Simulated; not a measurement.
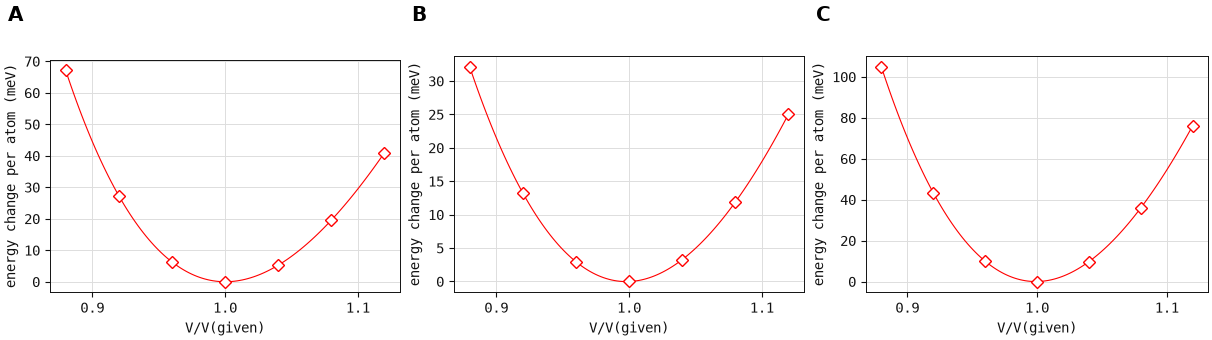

Each panel shows the energy change per atom against V/V(given) for one of these solids: In, P6_3/mmc (No. 194), 25.6 Å³/atom; Sr, P6_3/mmc (No. 194), 52.4 Å³/atom; Ti, P6_3/mmc (No. 194), 16.8 Å³/atom.

Calculation: plane-wave DFT, scalar-relativistic PAW made under PBE with cores redone for the functional, no dispersion; the given relaxed cell is scaled uniformly, energy at zero smearing counts from the unscaled cell, pressure at the given Fermi-Dirac smearing is positive in compression. Level: PBEsol, no spin polarisation.

Which panel belongs to which solid?

Answer. A is In (energy change per atom from 0.00 meV to 67.10 meV, V0 25.58 Å³/atom, B0 44.9 GPa); B is Sr (energy change per atom from 0.00 meV to 32.13 meV, V0 52.31 Å³/atom, B0 12 GPa); C is Ti (energy change per atom from 0 meV to 105 meV, V0 16.8 Å³/atom, B0 117 GPa).

Cost: 21 timed runs behind this (PBEsol equation of state; inputs of 2 to 4 atoms) took 1.1 to 8.4 s of wall time each (median 2.5 s), on 2 threads of Arm Neoverse V2 or Intel Xeon Platinum 8488C (Sapphire Rapids). The hosts were shared with other jobs. The program was a development build.
